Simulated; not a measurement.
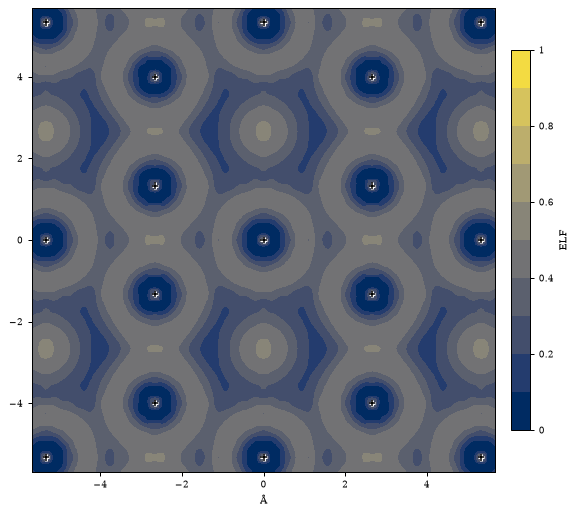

The electron localisation function on a plane through atoms (crosses mark nuclei in the plane).

Computed with DFT, PBEsol, plane waves (420 eV) with PAW, scalar-relativistic.

Candidates:
A. Ni, a = 2.45 Å, b = 2.45 Å, c = 4.02 Å, α = 90.00°, β = 90.00°, γ = 120.00°. Space group P6₃/mmc; set up as Ni, beta-Sn type; a generated structure, not necessarily the stable one; a base cell at its own volume; spin-polarised.
B. Ge, a = 5.33 Å, b = 5.33 Å, c = 5.33 Å, α = 90.00°, β = 90.00°, γ = 90.00°. Space group Pm-3n; set up as Ge, A15; a generated structure, not necessarily the stable one.

Which system is this?

Answer. Candidate B: Ge on the (100) plane of the conventional cell, which holds Ge. Ge–Ge (2.66 Å): the ELF reaches about 0.50 near the midpoint.

Run times: of two timed runs behind this (inputs of 2 to 8 atoms), the shorter took 2.9 s of wall time and the longer 45 s, on 2 to 4 threads of Arm Neoverse V2. The hosts were shared, so the times are rough. The program was a development build.
